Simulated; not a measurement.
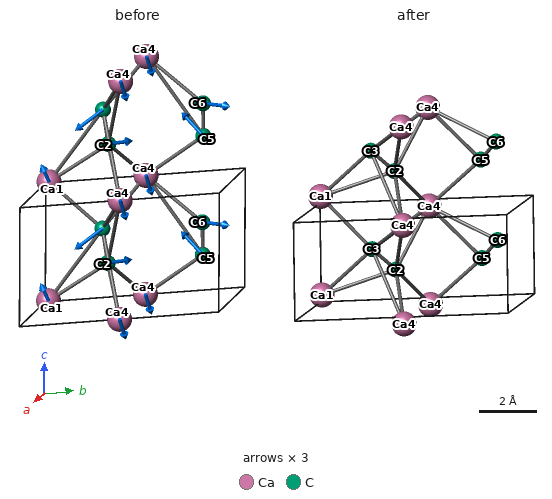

The structure of crystalline CaC$_{2}$ (built on the MoS2-187 type type) before (left) and after (right) a relaxation, at one scale. The blue arrows give the displacements (the part carried along by the change of the cell is left out), 3 times their true length.

Style: ball-and-stick. Shown: the cell of the calculation, repeated 1 × 1 × 2 with one cell outlined, slightly off an axis.

Case: shaken.

Computed with DFT, PBEsol, plane waves, PAW.

The input:
```yaml
crystal:
  lattice:
    - [3.6972279645, -0.0077336617, -0.0333130702]
    - [-3.7106230595, 6.3247604614, 0.0429601559]
    - [-0.0395065741, 0.0066052646, 4.3155615764]
  atoms:
    - { symbol: Ca, position: [0.0388516263, 0.0210455747, 0.0146407423] }
    - { symbol: C, position: [0.3299406377, 0.3548698883, 0.3515270249] }
    - { symbol: C, position: [0.3299894864, 0.3276661477, 0.6443461376] }
    - { symbol: Ca, position: [0.0071545096, 0.5031329843, 0.0016104705] }
    - { symbol: C, position: [0.3200128383, 0.8304710348, 0.3590051434] }
    - { symbol: C, position: [0.3607905484, 0.8330680039, 0.6409705414] }
kpoints:
  mp_grid: { grid: [6, 6, 4] }
hamiltonian:
  xc: pbesol
scf:
  occupations: { method: fermi_dirac, width: 0.05 }
relax:
  f_tol: 0.01
  cell: {}
  max_steps: 120
```

Run as
```bash
dft run input.yaml --threads 2 --pin off --max-ram 2211MiB --backend cpu --events-out ev --progress --plain --runs-dir out
```

> Describe what moved and what it gained.

The energy falls by 165 meV per atom in 10 accepted moves (13 points after the start). The largest force component goes from 2.6 to 0.001 eV/Å. The pressure goes from −0.09 to 0.00 GPa. The line search rejected the trial step at point 4 of the run, counted from 0. At 2 points the geometry stayed and the basis and grid were re-selected for the new cell (energy shift of 1.9 meV per atom at most each time). The atom that moves furthest relative to the cell is C6 (0.46 Å along [2 1 0]). By element the largest moves are C 0.46 Å, Ca 0.31 Å. Cell: a 3.697 → 3.813 Å (+3.1 %), b 7.333 → 7.801 Å (+6.4 %), c 4.316 → 3.639 Å (−15.7 %), α 89.3° → 93.1°, β 91.0° → 83.7°, γ 120.5° → 119.3°. Volume −6.9 %. Among the contacts that change: Ca1–C6 3.484 → 2.659 Å, Ca4–C5 3.454 → 2.632 Å, C2–Ca4 3.463 → 2.659 Å, Ca1–C3 3.344 → 2.632 Å. Bond angles that change, for instance: Ca4–C6–C5 125.4° → 69.1°, C2–C3–Ca4 118.2° → 66.7°, Ca1–C5–C6 117.5° → 66.7°. The space group (tolerance 0.01 Å) goes from P1 (No. 1) to P2_1 (No. 4).

The PBEsol relaxation behind this (6 atoms in its input) took 98 s (wall time) on 2 threads of Intel Xeon Platinum 8259CL (Skylake/Cascade Lake), with a peak memory of 0.51 GiB. The host was shared, and the program was a development build.
